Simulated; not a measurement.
Run report: FeO, single-point calculation (part 3 of 3)

The same run, continued: FeO (4 atoms in the cell); DFT PBEsol+U, scalar-relativistic, plane waves, PAW, Ueff = 5 eV on Fe atom 1 d; Ueff = 5 eV on Fe atom 3 d, spin-polarised; cutoff 420 eV, 7×7×7 k-mesh, Gaussian smearing of 0.05 eV, collinear spins. The structure was built on a prototype by a generator; it need not be a known phase. It belongs to a series of runs on one base structure; here: ferrimagnetic site moments held at first, then free.

Geometry of the input (Å; fractional positions):
```
0.0000  2.3819  2.3819
2.3819  0.0000  2.3819
4.7638  4.7638  0.0000
Fe 0.0000  0.0000  0.0000
O  0.2500  0.2500  0.1250
Fe -0.0000  0.0000  0.5000
O  0.2500  0.2500  0.6250
```

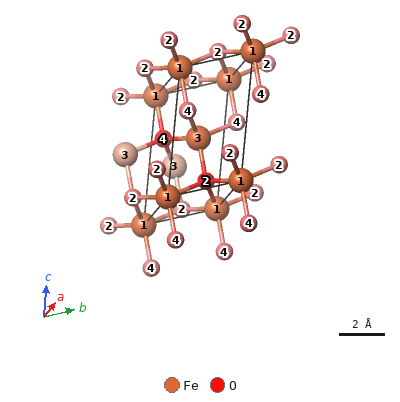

Figure 1. The structure as given in the input (ball-and-stick view of the reduced cell, seen at an oblique angle; neighbours outside the cell are drawn fainter; atoms are numbered from 1 in the order of the input). An atom can appear more than once, as a periodic image.

The program's output, continued:
```
SCF iter  53: F=—  HF=-10012.302847 eV  |F-HF|=—  |Δ(HF+E_count)|=   4.68e-2  Δρ=5.95e-2 (↑5.95e-2 ↓4.56e-2)  dr2=3.46e0  dr2_m=8.13e-1  M=0.106 μB ∫|m|=7.521 μB  β_m=0.07  ethr=5.35e-5  ⟨swp⟩=2.3  Hψ=3934  notcnv=0  defer=153  recentre
SCF iter  54: F=—  HF=-10012.256854 eV  |F-HF|=—  |Δ(HF+E_count)|=   4.60e-2  Δρ=2.17e-2 (↑2.17e-2 ↓1.47e-2)  dr2=1.14e-1  dr2_m=1.32e-1  M=0.916 μB ∫|m|=7.525 μB  β_m=0.45  ethr=5.35e-5  ⟨swp⟩=2.6  Hψ=4099  notcnv=0  defer=153
SCF iter  55: F=—  HF=-10012.318192 eV  |F-HF|=—  |Δ(HF+E_count)|=   6.13e-2  Δρ=6.53e-2 (↑6.53e-2 ↓5.60e-2)  dr2=4.62e0  dr2_m=1.05e0  M=0.011 μB ∫|m|=7.466 μB  β_m=0.35  ethr=5.35e-5  ⟨swp⟩=2.3  Hψ=4065  notcnv=0  defer=153  recentre
SCF iter  56: F=—  HF=-10012.272896 eV  |F-HF|=—  |Δ(HF+E_count)|=   4.53e-2  Δρ=5.52e-2 (↑5.52e-2 ↓4.72e-2)  dr2=3.07e0  dr2_m=7.77e-1  M=0.330 μB ∫|m|=7.425 μB  β_m=0.08  ethr=5.35e-5  ⟨swp⟩=2.0  Hψ=3696  notcnv=0  defer=153
SCF iter  57: F=—  HF=-10012.581954 eV  |F-HF|=—  |Δ(HF+E_count)|=   3.09e-1  Δρ=1.29e-1 (↑1.29e-1 ↓1.27e-1)  dr2=2.34e1  dr2_m=4.37e0  M=-1.330 μB ∫|m|=7.447 μB  β_m=0.02  ethr=5.35e-5  ⟨swp⟩=2.2  Hψ=4293  notcnv=0  defer=151  recentre
SCF iter  58: F=—  HF=-10012.586848 eV  |F-HF|=—  |Δ(HF+E_count)|=   4.89e-3  Δρ=1.34e-1 (↑1.34e-1 ↓1.32e-1)  dr2=2.46e1  dr2_m=4.74e0  M=-1.384 μB ∫|m|=7.416 μB  β_m=0.06  ethr=5.35e-5  ⟨swp⟩=2.3  Hψ=4873  notcnv=0  defer=151
SCF iter  59: F=—  HF=-10012.326232 eV  |F-HF|=—  |Δ(HF+E_count)|=   2.61e-1  Δρ=6.63e-2 (↑6.63e-2 ↓5.85e-2)  dr2=4.89e0  dr2_m=1.09e0  M=0.037 μB ∫|m|=7.451 μB  β_m=0.02  ethr=5.35e-5  ⟨swp⟩=2.5  Hψ=4691  notcnv=0  defer=151
SCF iter  60: F=—  HF=-10012.394731 eV  |F-HF|=—  |Δ(HF+E_count)|=   6.85e-2  Δρ=8.70e-2 (↑8.70e-2 ↓7.93e-2)  dr2=8.87e0  dr2_m=1.84e0  M=-0.482 μB ∫|m|=7.482 μB  β_m=0.12  ethr=5.35e-5  ⟨swp⟩=2.3  Hψ=4209  notcnv=0  defer=151
SCF iter  61: F=—  HF=-10012.549761 eV  |F-HF|=—  |Δ(HF+E_count)|=   1.55e-1  Δρ=1.23e-1 (↑1.23e-1 ↓1.17e-1)  dr2=2.00e1  dr2_m=3.66e0  M=-1.483 μB ∫|m|=7.575 μB  β_m=0.17  ethr=5.35e-5  ⟨swp⟩=2.2  Hψ=4431  notcnv=0  defer=151
SCF iter  62: F=—  HF=-10012.470013 eV  |F-HF|=—  |Δ(HF+E_count)|=   7.97e-2  Δρ=6.14e-2 (↑6.14e-2 ↓4.78e-2)  dr2=3.57e0  dr2_m=8.13e-1  M=-0.165 μB ∫|m|=7.649 μB  β_m=0.17  ethr=5.35e-5  ⟨swp⟩=2.0  Hψ=5450  notcnv=0  defer=157
SCF iter  63: F=—  HF=-10012.412747 eV  |F-HF|=—  |Δ(HF+E_count)|=   5.73e-2  Δρ=7.62e-2 (↑7.62e-2 ↓6.18e-2)  dr2=6.66e0  dr2_m=1.26e0  M=-0.380 μB ∫|m|=7.618 μB  β_m=0.14  ethr=5.35e-5  ⟨swp⟩=2.4  Hψ=4647  notcnv=0  defer=165
SCF iter  64: F=—  HF=-10012.351222 eV  |F-HF|=—  |Δ(HF+E_count)|=   6.15e-2  Δρ=6.71e-2 (↑6.71e-2 ↓5.32e-2)  dr2=4.77e0  dr2_m=1.01e0  M=-0.133 μB ∫|m|=7.575 μB  β_m=0.40  ethr=5.35e-5  ⟨swp⟩=2.0  Hψ=3528  notcnv=0  defer=165
SCF iter  65: F=—  HF=-10012.387581 eV  |F-HF|=—  |Δ(HF+E_count)|=   3.64e-2  Δρ=6.84e-2 (↑6.84e-2 ↓5.66e-2)  dr2=4.92e0  dr2_m=1.10e0  M=-0.252 μB ∫|m|=7.595 μB  β_m=0.07  ethr=5.35e-5  ⟨swp⟩=2.1  Hψ=3292  notcnv=0  defer=166
SCF iter  66: F=—  HF=-10012.387882 eV  |F-HF|=—  |Δ(HF+E_count)|=   3.01e-4  Δρ=5.95e-2 (↑5.95e-2 ↓4.75e-2)  dr2=3.45e0  dr2_m=8.19e-1  M=-0.082 μB ∫|m|=7.605 μB  β_m=0.11  ethr=5.35e-5  ⟨swp⟩=2.1  Hψ=4304  notcnv=0  defer=156
SCF iter  67: F=—  HF=-10012.440986 eV  |F-HF|=—  |Δ(HF+E_count)|=   5.31e-2  Δρ=4.83e-2 (↑4.83e-2 ↓3.61e-2)  dr2=1.89e0  dr2_m=5.52e-1  M=-0.016 μB ∫|m|=7.681 μB  β_m=0.19  ethr=5.35e-5  ⟨swp⟩=2.3  Hψ=4674  notcnv=0  defer=156
SCF iter  68: F=—  HF=-10012.514811 eV  |F-HF|=—  |Δ(HF+E_count)|=   7.38e-2  Δρ=4.15e-2 (↑4.15e-2 ↓3.32e-2)  dr2=1.45e0  dr2_m=4.45e-1  M=-0.066 μB ∫|m|=7.725 μB  β_m=0.28  ethr=5.35e-5  ⟨swp⟩=2.1  Hψ=5428  notcnv=0  defer=161
SCF iter  69: F=—  HF=-10012.649276 eV  |F-HF|=—  |Δ(HF+E_count)|=   1.34e-1  Δρ=8.03e-2 (↑8.03e-2 ↓6.32e-2)  dr2=6.39e0  dr2_m=1.54e0  M=-0.739 μB ∫|m|=7.721 μB  β_m=0.19  ethr=5.35e-5  ⟨swp⟩=2.1  Hψ=4287  notcnv=0  defer=164  recentre
SCF iter  70: F=—  HF=-10012.400889 eV  |F-HF|=—  |Δ(HF+E_count)|=   2.48e-1  Δρ=1.77e-2 (↑1.35e-2 ↓1.77e-2)  dr2=5.76e-2  dr2_m=9.44e-2  M=0.525 μB ∫|m|=7.746 μB  β_m=0.47  ethr=5.35e-5  ⟨swp⟩=2.1  Hψ=5400  notcnv=0  defer=164
SCF iter  71: F=—  HF=-10012.776671 eV  |F-HF|=—  |Δ(HF+E_count)|=   3.76e-1  Δρ=1.28e-1 (↑1.25e-1 ↓1.28e-1)  dr2=2.29e1  dr2_m=4.10e0  M=-1.705 μB ∫|m|=7.673 μB  β_m=0.23  ethr=5.35e-5  ⟨swp⟩=2.6  Hψ=5711  notcnv=0  defer=175  recentre
SCF iter  72: F=—  HF=-10012.641843 eV  |F-HF|=—  |Δ(HF+E_count)|=   1.35e-1  Δρ=1.18e-1 (↑1.13e-1 ↓1.18e-1)  dr2=1.86e1  dr2_m=3.50e0  M=-1.532 μB ∫|m|=7.646 μB  β_m=0.17  ethr=5.35e-5  ⟨swp⟩=2.2  Hψ=4260  notcnv=0  defer=175
SCF iter  73: F=—  HF=-10012.857980 eV  |F-HF|=—  |Δ(HF+E_count)|=   2.16e-1  Δρ=1.40e-1 (↑1.32e-1 ↓1.40e-1)  dr2=2.63e1  dr2_m=4.77e0  M=-1.899 μB ∫|m|=7.626 μB  β_m=0.11  ethr=5.35e-5  ⟨swp⟩=2.1  Hψ=4147  notcnv=0  defer=164
SCF iter  74: F=—  HF=-10013.091992 eV  |F-HF|=—  |Δ(HF+E_count)|=   2.34e-1  Δρ=1.46e-1 (↑1.37e-1 ↓1.46e-1)  dr2=2.84e1  dr2_m=5.19e0  M=-1.982 μB ∫|m|=7.591 μB  β_m=0.00  ethr=5.35e-5  ⟨swp⟩=2.5  Hψ=3774  notcnv=0  defer=158
SCF iter  75: F=—  HF=-10013.216235 eV  |F-HF|=—  |Δ(HF+E_count)|=   1.24e-1  Δρ=1.45e-1 (↑1.36e-1 ↓1.45e-1)  dr2=2.78e1  dr2_m=5.09e0  M=-1.983 μB ∫|m|=7.600 μB  β_m=0.04  ethr=5.35e-5  ⟨swp⟩=1.4  Hψ=2734  notcnv=0  defer=157
SCF iter  76: F=—  HF=-10013.392529 eV  |F-HF|=—  |Δ(HF+E_count)|=   1.76e-1  Δρ=1.38e-1 (↑1.24e-1 ↓1.38e-1)  dr2=2.45e1  dr2_m=4.51e0  M=-1.983 μB ∫|m|=7.647 μB  β_m=0.06  ethr=5.35e-5  ⟨swp⟩=2.5  Hψ=5198  notcnv=0  defer=157
SCF iter  77: F=—  HF=-10012.977298 eV  |F-HF|=—  |Δ(HF+E_count)|=   4.15e-1  Δρ=1.37e-1 (↑1.21e-1 ↓1.37e-1)  dr2=2.37e1  dr2_m=4.43e0  M=-1.950 μB ∫|m|=7.681 μB  β_m=0.07  ethr=5.35e-5  ⟨swp⟩=2.0  Hψ=5446  notcnv=0  defer=161
SCF iter  78: F=—  HF=-10012.379988 eV  |F-HF|=—  |Δ(HF+E_count)|=   5.97e-1  Δρ=4.57e-2 (↑4.13e-2 ↓4.57e-2)  dr2=2.33e0  dr2_m=5.49e-1  M=-0.276 μB ∫|m|=7.691 μB  β_m=0.14  ethr=5.35e-5  ⟨swp⟩=2.5  Hψ=5030  notcnv=0  defer=162
SCF iter  79: F=—  HF=-10012.556501 eV  |F-HF|=—  |Δ(HF+E_count)|=   1.77e-1  Δρ=9.22e-2 (↑9.22e-2 ↓9.03e-2)  dr2=1.09e1  dr2_m=2.22e0  M=-1.146 μB ∫|m|=7.734 μB  β_m=0.11  ethr=5.35e-5  ⟨swp⟩=2.1  Hψ=5719  notcnv=0  defer=159  recentre
SCF iter  80: F=—  HF=-10012.922744 eV  |F-HF|=—  |Δ(HF+E_count)|=   3.66e-1  Δρ=1.30e-1 (↑1.22e-1 ↓1.30e-1)  dr2=2.22e1  dr2_m=4.13e0  M=-1.982 μB ∫|m|=7.680 μB  β_m=0.08  ethr=5.35e-5  ⟨swp⟩=2.4  Hψ=4986  notcnv=0  defer=159
SCF iter  81: F=—  HF=-10012.628968 eV  |F-HF|=—  |Δ(HF+E_count)|=   2.94e-1  Δρ=1.15e-1 (↑1.10e-1 ↓1.15e-1)  dr2=1.80e1  dr2_m=3.31e0  M=-1.441 μB ∫|m|=7.641 μB  β_m=0.07  ethr=5.35e-5  ⟨swp⟩=2.8  Hψ=5856  notcnv=0  defer=158
SCF iter  82: F=—  HF=-10012.499160 eV  |F-HF|=—  |Δ(HF+E_count)|=   1.30e-1  Δρ=5.50e-2 (↑5.50e-2 ↓5.24e-2)  dr2=3.71e0  dr2_m=8.10e-1  M=-0.279 μB ∫|m|=7.682 μB  β_m=0.06  ethr=5.35e-5  ⟨swp⟩=2.1  Hψ=3482  notcnv=0  defer=158
SCF iter  83: F=—  HF=-10012.497085 eV  |F-HF|=—  |Δ(HF+E_count)|=   2.08e-3  Δρ=3.92e-2 (↑3.92e-2 ↓3.80e-2)  dr2=1.73e0  dr2_m=4.38e-1  M=0.011 μB ∫|m|=7.705 μB  ethr=2.27e-6  ⟨swp⟩=6.8  Hψ=16163  notcnv=0
Mixer restart at iter 83: flushing history
iteration 83: the SCF's residuals had fallen too slowly under its mixing. It goes on by minimising its free energy, and can end on another state than longer mixing would; under `scf.algorithm: density_mixing` no SCF does so, but by `scf.convergence.dm_fallback`
SCF iter  84: F=—  HF=-10012.616161 eV  |F-HF|=—  |Δ(HF+E_count)|=   1.19e-1  Δρ=1.44e-2 (↑8.29e-3 ↓1.44e-2)  dr2=2.84e-1  dr2_m=9.25e-3  M=0.675 μB ∫|m|=7.770 μB  ethr=2.27e-6  ⟨swp⟩=4.3  Hψ=20612  notcnv=0
SCF iter  85: F=—  HF=-10012.616161 eV  |F-HF|=—  |Δ(HF+E_count)|=   4.08e-8  Δρ=1.44e-2 (↑8.29e-3 ↓1.44e-2)  dr2=2.84e-1  dr2_m=9.25e-3  M=0.675 μB ∫|m|=7.770 μB  ethr=2.27e-6  ⟨swp⟩=3.4  Hψ=16483  notcnv=0
SCF iter  86: F=—  HF=-10012.711109 eV  |F-HF|=—  |Δ(HF+E_count)|=   9.49e-2  Δρ=2.67e-2 (↑2.67e-2 ↓2.26e-2)  dr2=8.89e-1  dr2_m=1.50e-1  M=-0.096 μB ∫|m|=7.846 μB  ethr=2.27e-6  ⟨swp⟩=5.1  Hψ=16593  notcnv=0
SCF iter  87: F=—  HF=-10012.755778 eV  |F-HF|=—  |Δ(HF+E_count)|=   4.47e-2  Δρ=1.22e-2 (↑1.22e-2 ↓1.06e-2)  dr2=2.50e-1  dr2_m=2.13e-2  M=0.452 μB ∫|m|=7.800 μB  ethr=2.27e-6  ⟨swp⟩=5.2  Hψ=16113  notcnv=0
SCF iter  88: F=—  HF=-10012.774820 eV  |F-HF|=—  |Δ(HF+E_count)|=   1.90e-2  Δρ=2.57e-3 (↑2.57e-3 ↓2.37e-3)  dr2=9.39e-3  dr2_m=1.38e-3  M=0.103 μB ∫|m|=7.796 μB  ethr=2.27e-6  ⟨swp⟩=5.2  Hψ=15049  notcnv=0
SCF iter  89: F=—  HF=-10012.774643 eV  |F-HF|=—  |Δ(HF+E_count)|=   1.77e-4  Δρ=4.24e-4 (↑3.84e-4 ↓4.24e-4)  dr2=3.13e-4  dr2_m=1.41e-5  M=0.151 μB ∫|m|=7.793 μB  ethr=2.27e-6  ⟨swp⟩=3.9  Hψ=12497  notcnv=0
SCF iter  90: F=—  HF=-10012.774624 eV  |F-HF|=—  |Δ(HF+E_count)|=   1.91e-5  Δρ=1.46e-4 (↑1.46e-4 ↓1.24e-4)  dr2=2.46e-5  dr2_m=5.18e-6  M=0.140 μB ∫|m|=7.793 μB  ethr=7.11e-7  ⟨swp⟩=3.1  Hψ=9445  notcnv=0
SCF iter  91: F=-10012.774624 eV  HF=-10012.774624 eV  |F-HF|=9.78e-9  |Δ(HF+E_count)|=   1.43e-7  Δρ=5.96e-6 (↑2.58e-6 ↓5.96e-6)  dr2=1.26e-8  dr2_m=6.29e-9  M=0.141 μB ∫|m|=7.793 μB  ethr=2.27e-10  ⟨swp⟩=4.8  Hψ=10496  notcnv=0
SCF iter  92: F=-10012.774624 eV  HF=-10012.774624 eV  |F-HF|=9.81e-9  |Δ(HF+E_count)|=    0.00e0  Δρ=5.97e-6 (↑2.59e-6 ↓5.97e-6)  dr2=1.27e-8  dr2_m=6.32e-9  M=0.141 μB ∫|m|=7.793 μB  ethr=2.87e-11  ⟨swp⟩=2.0  Hψ=9273  notcnv=0
SCF 1 converged in 92 iterations: F = -10012.774624 eV  dr2 = 1.27e-8
  greatest PAW one-centre occupation: 1.005 electrons in one spin orbital (limit 2), on the Fe atom at site 2 (counted from 0), in its partial waves of l = 1
SCF converged after 92 iterations
Stability not told: the lowest value that the SCF's own minimisation read on its close, 1.2e-1 (residual 5.7e-5), is positive but too near zero to vouch for directions that it does not look along: no lower mode is shown, and none is ruled out
Magnetization: 0.1414 μB (22.0707 up, 21.9293 down)
Absolute magnetization: 7.7927 μB (∫|ρ↑−ρ↓|, with the PAW one-centre terms)
Spin contamination: 3.8864 ħ² per cell (⟨S²⟩ above its minimum at these occupations)
Per-site moments (μB) at R_I (Å): [(3.428462326860824, 0.8508931431512833), (0.14983673797017874, 0.8508931431512833), (-3.2880340465563727, 0.8508931431512831), (-0.08138795286762003, 0.8508931431512831)]
--- Magnetisation constraints (ε_frz = 1.0e-4 eV) ---
  site  kind      target   achieved (μB)  |Δ|max (μB)  g (eV/μB)  λ_eff  esc  ok  flags
  0     per_site  +3.5400  +3.4285        1.12e-1      -0.00e0    0.000  0    —   released
  2     per_site  -1.4200  -3.2880        1.87e0       -0.00e0    0.000  0    —   released
Free energy (F): -10012.774624 eV
Harris-Foulkes:  -10012.774624 eV  (|F-HF|=9.81e-9)
Internal energy: -10012.764251 eV  (E = F + TS)
E sigma→0 (E₀):  -10012.769438 eV
Entropy (-TS):   -0.010373 eV (-2.593 meV/atom)
Fermi energy:    9.857742 eV
--- Per-component energies (eV) ---
  E_band       = -759.540740
  E_kinetic    = 1021.349713
  E_local      = -6305.962370  (includes V_loc(G=0)·N_el)
  E_nonlocal   = 561.994690
  E_hartree    = 2570.582110
  E_xc         = -368.745554
  E_vxc        = -474.956915  (∫ρ·V_xc dr)
  E_hubbard    = 3.551071  (on-site DFT+U / exact-exchange correction)
  E_vhub       = -24.180756  (the Hubbard potential's part of the band-sum identity)
  E_paw        = -2983.763516  (= ΣΔE_a)
  E_vpaw       = -678.948893  (= ΣTr[D̂ρ^β])
  E_aug_tail   = 0.006028  (compensation charges beyond the density's cutoff)
  E_ewald      = -4512.205403
  E_core_change = 0.428979  (= ΣΔE_core)
  E_smearing   = -0.010373  (= −TS)
  E_closure    = 0.000000  (closes the sum)
  Σ components = -10012.774624   (vs F -10012.774624, Δ=0.00e0)
--- Forces (eV/Å), atoms counted from 1 ---
  atom   1  Fe    -0.13773361    -0.13773361     0.13773361
  atom   2  O     -0.10530991    -0.10530991     0.10530991
  atom   3  Fe     0.02489312     0.02489312    -0.02489312
  atom   4  O      0.21813719     0.21813719    -0.21813719
  max |Σ_I F_I| component: 1.32e-5 eV/Å
--- Stress (GPa, compression-positive) ---
       -9.328967       0.366285      -0.366285
        0.366285      -9.328967      -0.366285
       -0.366285      -0.366285      -9.328967
  P = ⅓ Tr σ = -9.3290 GPa (-93.290 kbar)
--- Band table (eV; the first three rows and the last of 88) ---
  k-point 0 ↑: bands = ["-80.4129", "-75.3995", "-46.8055", "-46.4625", "-46.4625", "-41.6929", "-41.6929", "-41.6136", "-9.6892", "-8.9147", "2.1110", "2.1110", "2.1753", "3.0968", "3.0968", "3.5156", "5.8117", "5.8117", "6.9089", "7.6129", "7.6129", "8.9125", "9.7028", "9.7028", "13.2654", "13.7303", "13.7303", "14.1031", "15.8343", "21.3316"]
  k-point 1 ↑: bands = ["-80.4129", "-75.3994", "-46.8055", "-46.4625", "-46.4625", "-41.6929", "-41.6929", "-41.6136", "-9.6772", "-8.9272", "2.0884", "2.1120", "2.1120", "3.1003", "3.1003", "3.6374", "5.8054", "5.8054", "6.7526", "7.6032", "7.6032", "9.2033", "9.7135", "9.7135", "13.0721", "13.7315", "13.7315", "13.9200", "16.1868", "21.3700"]
  k-point 2 ↑: bands = ["-80.4129", "-75.3994", "-46.8054", "-46.4625", "-46.4625", "-41.6929", "-41.6929", "-41.6136", "-9.6486", "-8.9567", "1.9304", "2.1139", "2.1139", "3.1082", "3.1082", "3.8764", "5.7903", "5.7903", "6.4739", "7.5812", "7.5812", "9.7370", "9.7370", "9.8795", "12.4874", "13.6996", "13.7340", "13.7340", "16.9693", "20.4372"]
  k-point 43 ↓: bands = ["-79.3947", "-76.2210", "-45.6822", "-45.6786", "-45.4074", "-42.5621", "-42.4353", "-42.4304", "-9.0260", "-8.8752", "2.8796", "3.2258", "3.2673", "3.5038", "4.0112", "4.5543", "4.6143", "5.2501", "5.8760", "6.2223", "6.7455", "9.0332", "9.6769", "11.8869", "12.1780", "12.4345", "14.8136", "15.6839", "17.0074", "17.5722"]
Occupation matrices written to [file]
--- Löwdin populations: 4 sites ---
  site symbol       q [e]    m [muB]
     0     Fe     14.7659     3.7263
     1      O      7.0218     0.2069
     2     Fe     14.8532    -3.6314
     3      O      7.0340    -0.1251
  spilling = 0.007387 (of n_electrons = 44.000000)
--- Occupation matrices: 2 shells (run DFT+U table (all-electron-ortho-atomic); ε = 2.00e-2, under-converged) ---
  Fe0 d_3D: site group Td (-43m); on the run's cell C3v (3m)
  Fe0 d_3D up     Tr n = 4.9743  λ = 0.990 0.993 0.993 0.999 0.999  [5× z2 0.20 (T2 0.60) T2(0.60)/E(0.80)]
  Fe0 d_3D dn     Tr n = 1.2334  λ = 0.041 0.041 0.096 0.528 0.528  [2× z2 0.49 (E 0.97) E(0.97)/E(1.00) | xz 0.33 (T2 1.00) T2(1.00)/A1(1.00) | 2× xz 0.32 (T2 0.97) T2(0.97)/E(1.00)]
  Fe2 d_3D: site group Td (-43m); on the run's cell C3v (3m)
  Fe2 d_3D up     Tr n = 1.3395  λ = 0.073 0.074 0.074 0.559 0.559  [3× xz 0.33 (T2 0.99) T2(0.99)/E(0.67) | 2× z2 0.49 (E 0.99) E(0.99)/E(1.00)]
  Fe2 d_3D dn     Tr n = 4.9660  λ = 0.990 0.990 0.991 0.997 0.997  [5× z2 0.20 (T2 0.60) T2(0.60)/E(0.80)]
  Tr n, λ and their labels are of the run-group-symmetrised matrices; stabiliser: 6 of 24 elements of G0×{1,Θ} (closed), max defect 3.5e-15 at τ = 8.9e-3
```

Summary:

```json
{"quantity": "outcome", "value": "converged"}
{"quantity": "space group (tolerance 0.01 Å)", "value": "F-43m (216)"}
{"quantity": "electrons treated", "value": "44"}
{"quantity": "free energy", "value": "−10012.7746 eV"}
{"quantity": "Fermi energy", "value": "9.858 eV"}
{"quantity": "gap on the k-point mesh", "value": "none (metallic)"}
{"quantity": "net moment of the cell", "value": "0.14 μB"}
{"quantity": "integrated absolute moment", "value": "7.79 μB"}
{"quantity": "pressure", "value": "−9.33 GPa"}
{"quantity": "largest force (length of the vector)", "value": "0.378 eV/Å"}
{"quantity": "hardware", "value": "2 threads of Intel Xeon (Sapphire Rapids), 32 GiB of memory available, shared host"}
{"quantity": "wall time", "value": "68 s (CPU time 2.2 min)"}
{"quantity": "peak memory", "value": "0.69 GiB"}
```

Remarks:

The program warns: the SCF threshold is looser than advised for the printed stress. The cell is under a tension of 9.3 GPa at this level, so it is not at its volume of zero pressure.
